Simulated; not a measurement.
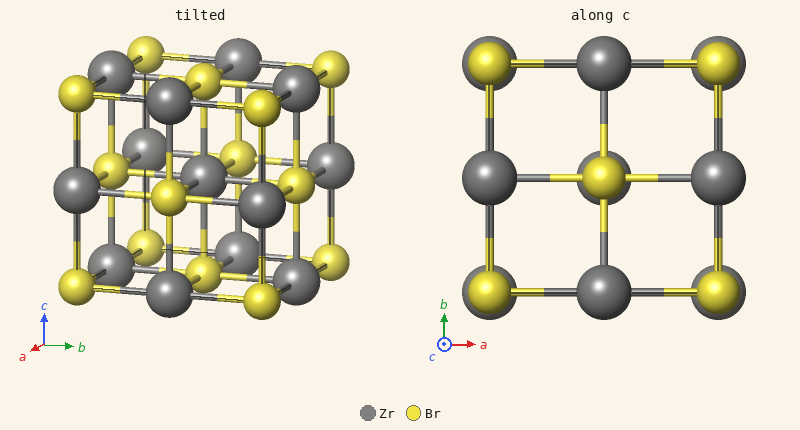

Drawn in the ball-and-stick manner and seen slightly off an axis and along the c axis. The outline marks the conventional unit cell. Cell: a = 5.58 Å, b = 5.58 Å, c = 5.58 Å, α = 90.00°, β = 90.00°, γ = 90.00°.

The structure was taken from a structure type filled with these elements by a generator (whether the compound takes this form wasn't checked). Earlier steps of the study may have refined or changed the cell and positions. An electronic-structure calculation with the program was run on it.

Notes on the structure:

Answer. It has the composition ZrBr. The space group is Fm-3m (No. 225); the lattice is face-centred cubic. The prototype is rock salt (NaCl type). Counting shared atoms by their share gives 4 Zr, 4 Br, or 8 atoms. The neighbours of Zr are six Br in an octahedral arrangement at about 2.8 Å. Around each Br lie six Zr in an octahedral arrangement at about 2.8 Å. The bonds build a three-dimensional framework.

Calculation details: DFT PBE, scalar-relativistic, plane waves, PAW; an energy cutoff of 420 eV, k-points about 0.11 Å⁻¹ apart, Gaussian smearing of 0.1 eV, no spin polarisation.

What is the band gap, if any?

Answer. No gap: in this calculation bands cross the Fermi level.

What charge does Bader's analysis assign to each element?

Answer. Zr +1.21 e; Br -1.21 e.

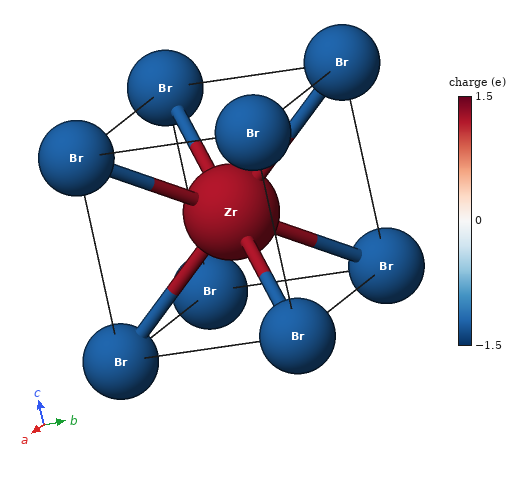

The atoms coloured by those charges. The run's cell of 2 atoms is drawn, so axes and origin can differ from the first picture.

Does the calculation find this structure at rest?

Answer. Yes. All forces vanish to within 0.01 eV/Å. The pressure is 0.0 GPa, close to zero.

The PBE single point behind this (2 atoms in its input) took 14 s (wall time) on one thread of Intel Xeon 6975P-C (Granite Rapids), with a peak memory of 0.47 GiB. Launch command: `dft run input.yaml --threads 1 --pin off --max-ram 2048MiB --backend cpu --events-out ev --progress --plain --runs-dir out`. The host was shared with other jobs. The program was a development build.
